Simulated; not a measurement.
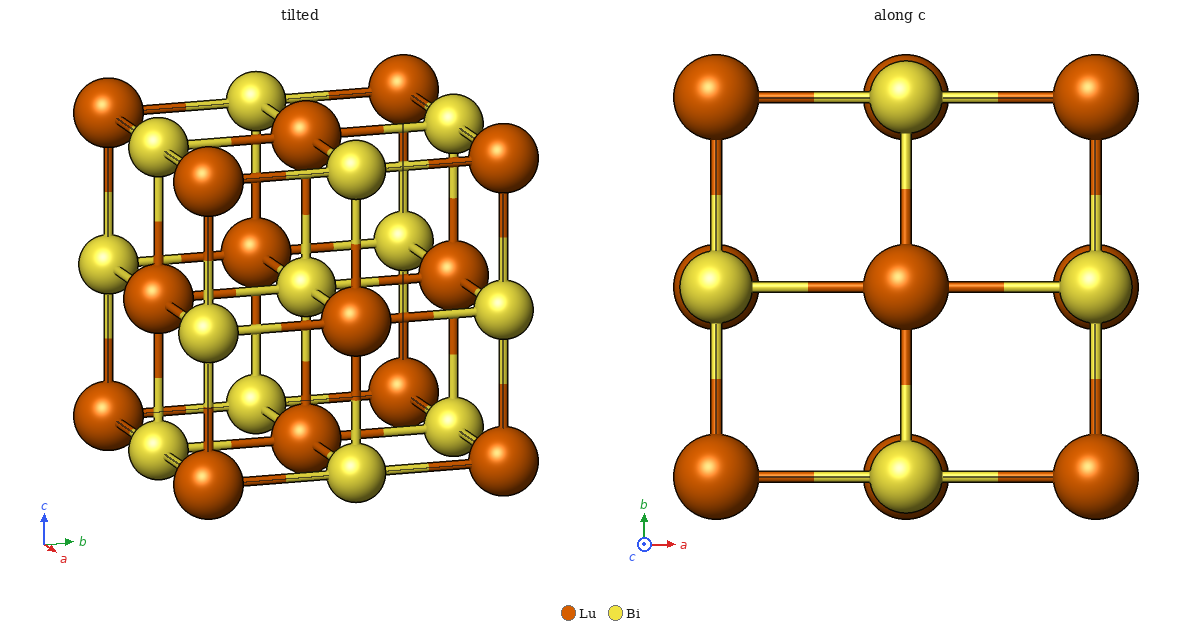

This ball-and-stick model is shown slightly off an axis and along the c axis. The edges of the conventional unit cell are marked.

LuBi, space group Fm-3m (No. 225), a = 6.20 Å, b = 6.20 Å, c = 6.20 Å, α = 90.00°, β = 90.00°, γ = 90.00°.

Calculation details: DFT, r2SCAN, plane waves, PAW; an energy cutoff of 500 eV, k-points about 0.22 Å⁻¹ apart, Fermi-Dirac smearing of 0.02 eV, no spin polarisation.

Question: Is the electronic structure metallic or gapped?

Answer: No gap: in this calculation bands cross the Fermi level.

Question: Would the cell expand or shrink if it could?

Answer: The computed pressure is 0.0 GPa, close to zero.

The structure was taken from a structure type filled with these elements by a generator (whether the compound takes this form wasn't checked). Earlier steps of the study may have refined or changed the cell and positions. The program was used for an electronic-structure calculation on it.

The r2SCAN single point behind this (2 atoms in its input) needed 10 s of wall time on 2 threads of Arm Neoverse N1. Launch command: `dft run input.yaml --threads 2 --pin off --max-ram 2211MiB --backend cpu --events-out ev --progress --plain --runs-dir out`. The host was shared, so the time is rough. The program was a development build.
